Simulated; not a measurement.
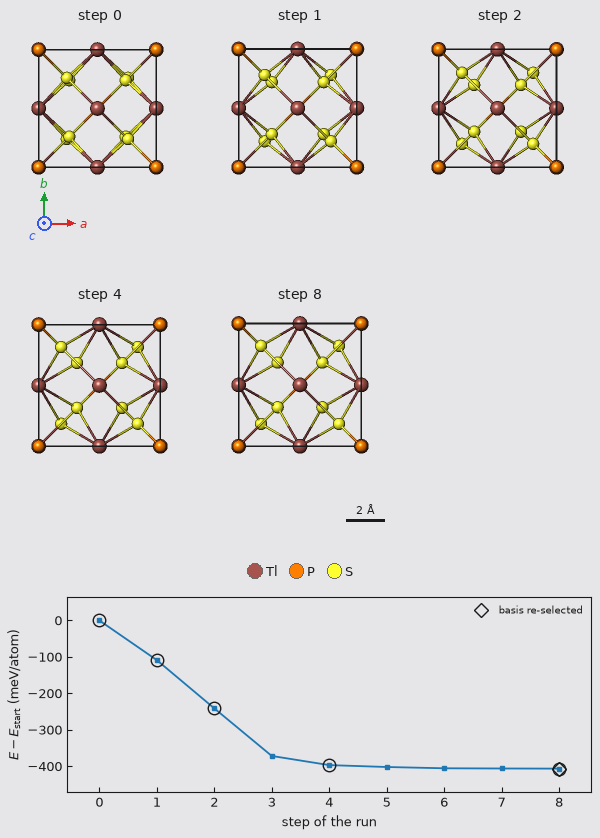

Frames of a relaxation of a crystal of Tl₃PS₄ (built on the Li3SbS4-121 type type), marked on the history of the run. The picture is a ball-and-stick view of the conventional cell (2 times the calculation's cell), seen along the c axis. Lengths and directions refer to the drawn axes.

Method: DFT, PBEsol, plane waves, PAW.

The input:
```yaml
crystal:
  lattice:
    - [-3.12791665, 3.12791665, 6.08215424]
    - [3.12791665, -3.12791665, 6.08215424]
    - [3.12791665, 3.12791665, -6.08215424]
  atoms:
    - { symbol: Tl, position: [0.5, 0.5, 0.0] }
    - { symbol: Tl, position: [0.75, 0.25, 0.5] }
    - { symbol: Tl, position: [0.25, 0.75, 0.5] }
    - { symbol: P, position: [0.0, 0.0, 0.0] }
    - { symbol: S, position: [0.63487291, 0.11460596, 0.0] }
    - { symbol: S, position: [0.11460596, 0.63487291, 0.0] }
    - { symbol: S, position: [0.36512709, 0.36512709, 0.47973305] }
    - { symbol: S, position: [0.88539404, 0.88539404, 0.52026695] }
kpoints:
  mp_grid: { grid: [6, 6, 6] }
hamiltonian:
  xc: pbesol
scf:
  occupations: { method: fermi_dirac, width: 0.03 }
relax:
  f_tol: 0.01
  cell: {}
  max_steps: 120
```

Launched with:
```bash
dft run input.yaml --threads 4 --pin off --max-ram 4608MiB --backend cpu --events-out ev --progress --plain --runs-dir out
```

> What happens along the run?

Over 7 accepted moves (8 points after the start) the energy falls by 406 meV per atom. Largest force component: 0.78 eV/Å at the start, 0.0012 eV/Å at the end. Pressure: 0.30 GPa at the start and 0.00 GPa at the end. The SCF was repeated once at an unchanged geometry on a basis and grid sized afresh for the cell, which shifted the energy by 0.4 meV per atom at most. The largest moves relative to the cell, 0.64 Å, are those of S5, S6, S7 and S8. S7 goes along [−2 −2 −1]. Tl and P stay in place. The drawn cell changes as follows: a = b 6.256 → 6.525 Å (+4.3 %), c 12.164 → 12.271 Å (+0.9 %); the volume changes by +9.8 %. Near-neighbour distances that change, for instance: P4–S5 2.612 → 2.055 Å, Tl1–S5 2.760 → 3.164 Å, Tl2–S5 2.684 → 3.044 Å. Bond angles that change, for instance: Tl2–S7–Tl3 111.0° → 98.6°, Tl2–S7–P4 110.9° → 121.7°, S5–Tl3–S6 111.1° → 103.5°. The space group stays I-42m (No. 121). Cost: 58 s on 4 threads of Arm Neoverse V1, with other jobs on the host, peak memory 0.73 GiB. Energy changes below include the shifts from bases selected anew. From step 0 to 1: S atoms move most (0.20 Å), volume +1.8 %, energy −109 meV per atom. From step 1 to 2: S atoms move most (0.20 Å), volume −1.3 %, energy −132 meV per atom. From step 2 to 4: S atoms move most (0.32 Å), volume +7.8 %, energy −156 meV per atom. From step 4 to 8: S atoms move most (0.08 Å), volume +1.4 %, energy −9.6 meV per atom.
